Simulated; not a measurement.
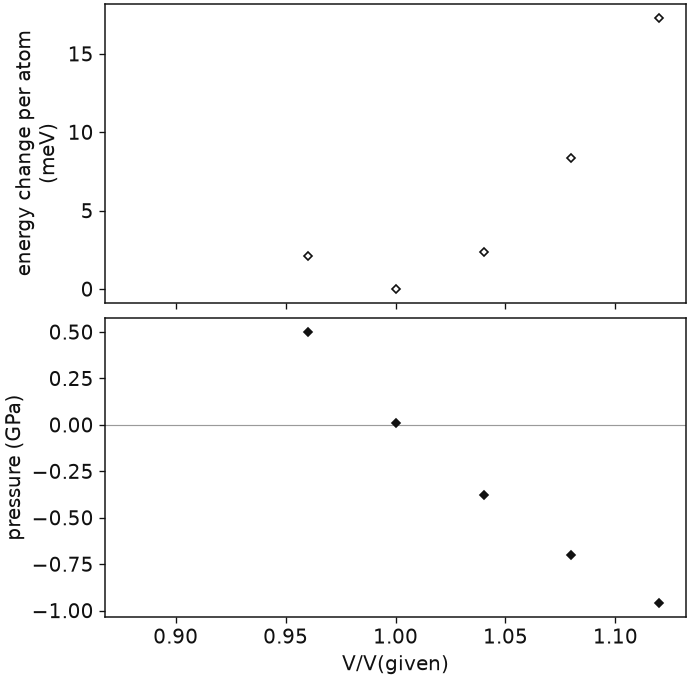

Plotted: energy change per atom and pressure against V/V(given) for Mg, space group Fd-3m (No. 227).

Structure:
```
CELL_PARAMETERS angstrom
0.00000 3.43185 3.43185
3.43185 0.00000 3.43185
3.43185 3.43185 0.00000
ATOMIC_POSITIONS crystal
Mg 0.12500 0.12500 0.12500
Mg 0.87500 0.87500 0.87500
```

Computed with an electronic-structure code: plane-wave DFT, scalar-relativistic PAW made under PBE with cores redone for the functional, no dispersion; the given relaxed cell is scaled uniformly, energy at zero smearing counts from the unscaled cell, pressure at the given Fermi-Dirac smearing is positive in compression. Level: PBE, no spin polarisation.

- wave cutoff: 420 eV
- smearing width: 0.1 eV
- k mesh: 9×9×9

V(given) is 40.42 Å³/atom.

The points at V/V(given) 0.88 and 0.92 are left out of the plot. What values does the calculation give there?

```tsv
V/V(given)	energy change per atom (meV)	pressure (GPa)
0.88	23.86	1.81
0.92	9.68	1.09
```

Cost: 7 timed runs behind this (PBE equation of state; inputs of 2 atoms) took 1.8 to 4.7 s of wall time each (median 2.6 s), on one thread of Intel Xeon Platinum 8259CL (Skylake/Cascade Lake). The hosts were shared with other jobs. The program was a development build.
